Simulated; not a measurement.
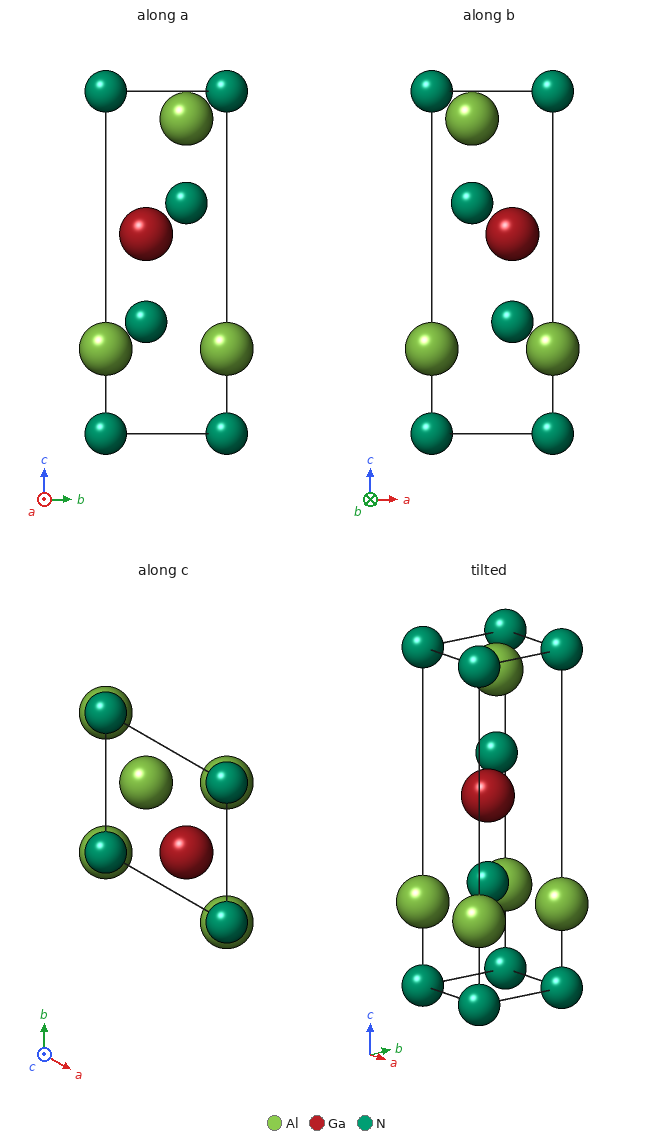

View along the a axis, along the b axis, along the c axis and slightly off an axis, drawn as a spheres-only model. The conventional unit cell is outlined; an atom on or near a face, edge or corner is repeated at each equivalent position.

Lattice parameters: a = 3.1476 Å, b = 3.1476 Å, c = 7.7114 Å, α = 90.000°, β = 90.000°, γ = 120.000°.

Q: Convert the drawing into a CIF in P1 with every atom of the cell, with free fractional coordinates to two decimals.

A:
```cif
data_structure
_symmetry_space_group_name_H-M 'P 1'
_symmetry_Int_Tables_number 1
_cell_length_a 3.1476
_cell_length_b 3.1476
_cell_length_c 7.7114
_cell_angle_alpha 90.000
_cell_angle_beta 90.000
_cell_angle_gamma 120.000
_cell_volume 66.17
loop_
_atom_site_label
_atom_site_type_symbol
_atom_site_fract_x
_atom_site_fract_y
_atom_site_fract_z
_atom_site_occupancy
Al1 Al 0.00 0.00 0.25 1
Al2 Al 0.3333 0.6667 0.92 1
Ga1 Ga 0.6667 0.3333 0.58 1
N1 N 0.6667 0.3333 0.33 1
N2 N 0.3333 0.6667 0.67 1
N3 N 0.00 0.00 0.00 1
```

Origin of the cell: a structure type filled with these elements by a generator (whether the compound takes this form wasn't checked). The final geometry of a relaxation with the program, DFT PBE, scalar-relativistic, plane waves, PAW is shown.

Timing: the PBE cell relaxation behind this (6 atoms in its input) took 42 s of wall time on one thread of Arm Neoverse V1, with a peak memory of 0.42 GiB. Command: `dft run input.yaml --threads 1 --pin off --max-ram 2560MiB --backend cpu --events-out ev --progress --plain --runs-dir out`. The host was shared, and the program was a development build.
